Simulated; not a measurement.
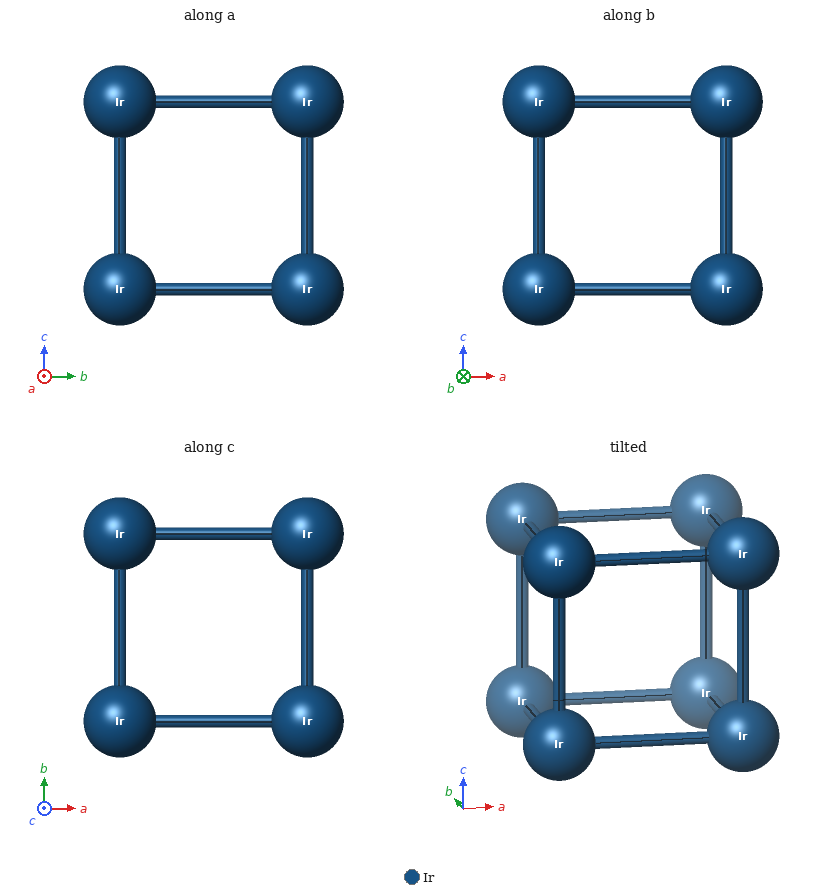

We look at a ball-and-stick model of the crystal along the a axis, along the b axis, along the c axis and slightly off an axis. The parallelepiped is the conventional unit cell.

Lattice parameters: a = 2.5682 Å, b = 2.5682 Å, c = 2.5682 Å, α = 90.000°, β = 90.000°, γ = 90.000°.

Q: Reconstruct the structure as a CIF in P1 with every atom of the cell.

A:
```cif
data_structure
_symmetry_space_group_name_H-M 'P 1'
_symmetry_Int_Tables_number 1
_cell_length_a 2.5682
_cell_length_b 2.5682
_cell_length_c 2.5682
_cell_angle_alpha 90.000
_cell_angle_beta 90.000
_cell_angle_gamma 90.000
_cell_volume 16.94
loop_
_atom_site_label
_atom_site_type_symbol
_atom_site_fract_x
_atom_site_fract_y
_atom_site_fract_z
_atom_site_occupancy
Ir1 Ir 0.0000 0.0000 0.0000 1
```

It derives from a random cell made by a generator, so it need not be a real form of the element. Earlier steps of the study may have refined or changed the cell and positions. The program was used for an electronic-structure calculation on it.

The PBE single point behind this needed 1.3 s (wall time) on one thread of Arm Neoverse V2, with a peak memory of 0.24 GiB. The command was `dft run input.yaml --threads 1 --pin off --max-ram 2560MiB --backend cpu --events-out ev --progress --plain --runs-dir out`. The host was shared, and the program was a development build.
